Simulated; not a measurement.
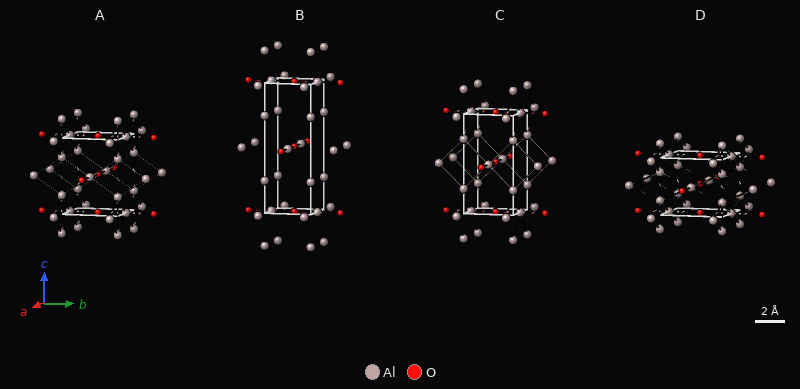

4 geometries from one relaxation of crystalline Al2O (a generated structure, set up in P4_2/mmc) (coarse preliminary run), in shuffled order. The picture is a ball-and-stick view of the cell of the calculation, seen slightly off an axis.

Method: DFT PBE, scalar-relativistic, plane waves, PAW. (plane-wave cutoff 420 eV; k-point mesh 4 × 4 × 4; occupations gaussian; smearing width 0.1 eV; no spin polarisation; cell and atoms relaxed; force threshold 0.04 eV/Å; at most 70 steps)

**Order the frames from highest to lowest energy.**

D, A, C, B. They are steps 0, 7, 17, 33, at +1318 meV per atom, +824 meV per atom, +283 meV per atom relative to the last. The atoms keep their places relative to the cell (all moves are under 0.005 Å). Cell: a = b 4.602 → 3.412 Å (−25.9 %), c 4.096 → 9.326 Å (+127.7 %). Volume +25.2 %. Some distances before and after: Al–Al 2.048 → 4.663 Å, Al–O 2.301 → 1.706 Å, Al–Al 2.519 → 2.889 Å. Near contacts open: Al–Al (2.05 → 4.66 Å). The space group stays P4_2/mmc (No. 131). After 29 accepted moves (33 points after the start) the energy has fallen by 1318 meV per atom. All forces vanish by symmetry, so only the cell relaxes. Pressure: 15.93 GPa at the start and 0.04 GPa at the end. At 4 points the geometry stayed and the basis and grid were re-selected for the new cell (energy shift of 172 meV per atom at most each time). The run took 67 s on 1 thread of Arm Neoverse V1, with other jobs on the host, peak memory 0.34 GiB.

Limits of the set-up: the k-point mesh may be coarse for a cell with partly filled bands.
